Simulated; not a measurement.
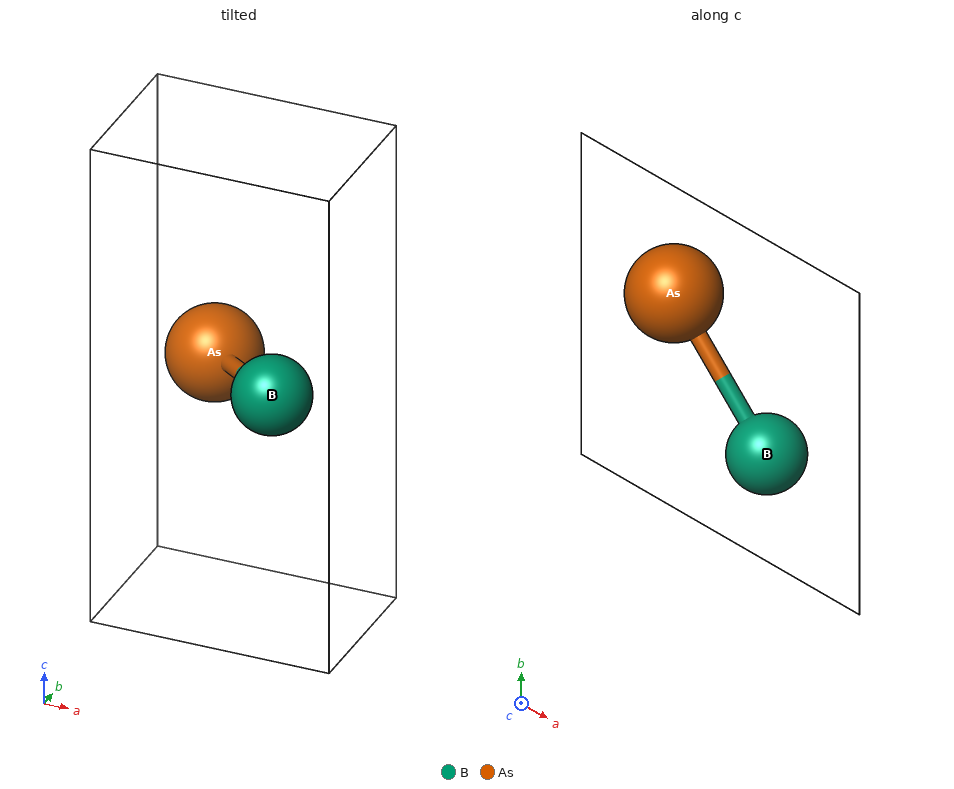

The figure gives a ball-and-stick picture of the atoms, viewed slightly off an axis and along the c axis. The frame is the conventional unit cell; atoms at its boundary are shown with their periodic copies. Cell: a = 3.38 Å, b = 3.38 Å, c = 5.12 Å, α = 90.00°, β = 90.00°, γ = 120.00°.

Origin of the cell: a structure type filled with these elements by a generator (whether the compound takes this form wasn't checked). Earlier steps of the study may have refined or changed the cell and positions. An electronic-structure calculation with the program was run on it.

**Give a description of the structure.**

It has the composition BAs. The lattice is primitive hexagonal and the space group P-6m2 (No. 187). Cell content 1 B, 1 As; Z = 1. B is coordinated by three As in a trigonal planar arrangement at about 2.0 Å. Each As atom has three B in a trigonal planar arrangement at about 2.0 Å around it. The contacts within bonding distance build BAs layers parallel to (001).

Results below were computed with an electronic-structure code, DFT PBE, scalar-relativistic, plane waves, PAW; the settings were a cutoff energy of 420 eV, a 12×12×8 mesh of k-points, Gaussian smearing of 0.02 eV, no spin polarisation.

**Predict the gap.**

A semiconductor at this level, with a gap of 0.45 eV, indirect.

**What net charge does each kind of atom have (Bader)?**

B +0.26 e; As -0.26 e.

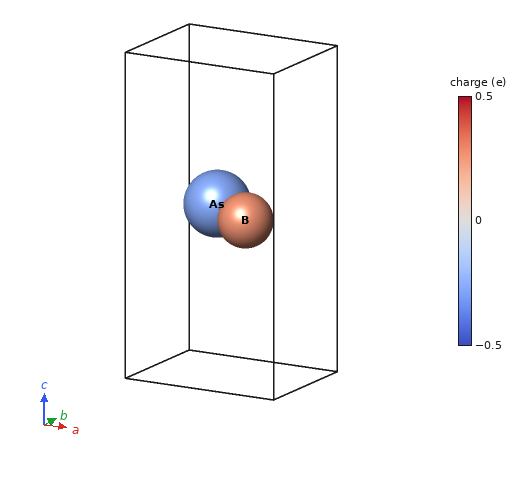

The atoms coloured by those charges. The run's cell of 2 atoms is drawn.

**Is the structure relaxed at this level of theory?**

Yes. All forces vanish to within 0.01 eV/Å. The pressure is 0.0 GPa, close to zero.

Time and hardware: the PBE single point behind this (2 atoms in its input) took 48 s on one thread of Arm Neoverse V1, with a peak memory of 0.37 GiB. Command: `dft run input.yaml --threads 1 --pin off --max-ram 2560MiB --backend cpu --events-out ev --progress --plain --runs-dir out`. The host was shared, so the time is rough. The program was a development build.
